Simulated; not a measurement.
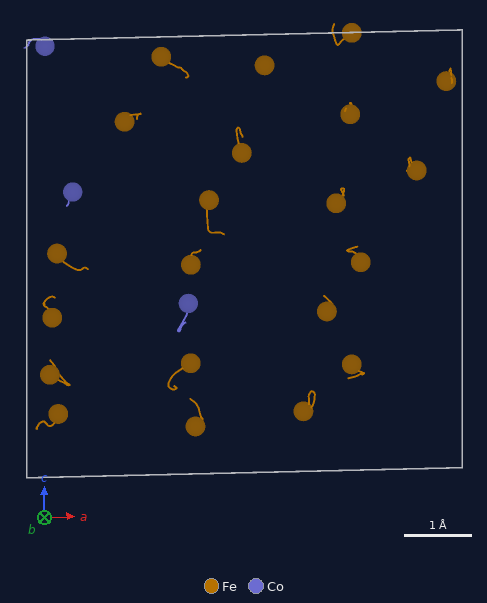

Molecular dynamics of an amorphous cell of composition Fe7Co (24 atoms in the cell), 72 fs long. Lines trace each atom's path, in the colour of its element; spheres stand at the starting positions. Seen along the b axis in the simulation cell.

All numbers below come from an electronic-structure code, DFT PBEsol, scalar-relativistic, plane waves, PAW. Set-up: plane-wave cutoff 320 eV; k-point mesh 1 × 1 × 1; Fermi-Dirac smearing 0.231 eV; volume 1.04 times that of the reference cell; set temperature 2680 K; time step 3 fs.

Input
```yaml
crystal:
  lattice:
    - [6.57111, -0.225053, 0.087582]
    - [-0.225053, 6.296561, -0.202019]
    - [0.087582, -0.202019, 6.599873]
  atoms:
    - { symbol: Fe, position: [0.9632681868, 0.2691466052, 0.883878978] }
    - { symbol: Fe, position: [0.7103694462, 0.1588355622, 0.6106330272] }
    - { symbol: Fe, position: [0.7667475734, 0.5202128674, 0.4746578166] }
    - { symbol: Fe, position: [0.3088116584, 0.4790215662, 0.9546365639] }
    - { symbol: Fe, position: [0.3873106233, 0.8561662632, 0.108386297] }
    - { symbol: Fe, position: [0.4184856508, 0.3629987311, 0.6246931694] }
    - { symbol: Fe, position: [0.0722700019, 0.0602169957, 0.1441825773] }
    - { symbol: Fe, position: [0.3766759002, 0.9898629616, 0.4779207914] }
    - { symbol: Fe, position: [0.8952763608, 0.8620738343, 0.6813451252] }
    - { symbol: Fe, position: [0.2245795577, 0.0127562664, 0.8082022407] }
    - { symbol: Fe, position: [0.0584776386, 0.79325222, 0.3644911658] }
    - { symbol: Fe, position: [0.7426184639, 0.5214013311, 0.8132855365] }
    - { symbol: Fe, position: [0.5459706527, 0.1872150598, 0.9295487491] }
    - { symbol: Fe, position: [0.0531820393, 0.4423266591, 0.2341447147] }
    - { symbol: Fe, position: [0.6890081237, 0.8552046572, 0.3640284011] }
    - { symbol: Fe, position: [0.0695450243, 0.1885255836, 0.5107171224] }
    - { symbol: Fe, position: [0.376370689, 0.2599402973, 0.2529894996] }
    - { symbol: Fe, position: [0.4937451324, 0.7614757471, 0.7308504701] }
    - { symbol: Fe, position: [0.6350791244, 0.5442912573, 0.1371260972] }
    - { symbol: Fe, position: [0.7461544314, 0.8959120428, 0.9992356555] }
    - { symbol: Fe, position: [0.7460853577, 0.2047931127, 0.241822121] }
    - { symbol: Co, position: [0.0418501215, 0.7061023618, 0.9848877068] }
    - { symbol: Co, position: [0.1054288454, 0.5569472114, 0.6504756425] }
    - { symbol: Co, position: [0.370917993, 0.6177108887, 0.3897972645] }
  symmetry: { detect: false }
basis:
  ecutwfc: 320
  xc_grid: 1
kpoints:
  mp_grid: { grid: [1, 1, 1], shift: [0.25, 0.25, 0.25] }
hamiltonian:
  xc: pbesol
scf:
  occupations: { method: fermi_dirac, width: 0.2309 }
  lower_state_search: "off"
  convergence: { dr2_threshold: 1.0e-05 }
output:
  forces: true
  stress: true
md:
  timestep: 3.0
  n_steps: 24
  ensemble: nvt_langevin
  friction: 0.03
  temperature: 2680.0
  initial_velocities: maxwell_boltzmann
  seed: 40568
```

Command:
```bash
dft run input.yaml --threads 2 --pin off --max-ram 5120MiB --backend cpu --events-out ev --progress --plain --runs-dir out
```

What do the traces tell about the motion?

Root-mean-square distances from the starting positions over the second half, with the common drift of all atoms taken out: Co 0.36 Å, Fe 0.35 Å. The run lasts only 72 fs, too short to tell vibration from diffusion. Over the second half the temperature averages 2271 K (spread ±190 K). The potential energy in the second half lies on average 295 meV per atom above the first frame. The mean pressure there is −1.5 GPa.

Limits of the set-up: the k-point mesh may be coarse for a cell with partly filled bands; the cutoff lies below the recommended one; the periodic images lie only 6.3 Å apart, so the values are limited by the cell's size; an element that often carries a moment was run without spin polarisation.

The run took 6.7 min on 2 threads of AMD EPYC (Zen 3) (shared host), peak memory 0.6 GiB.
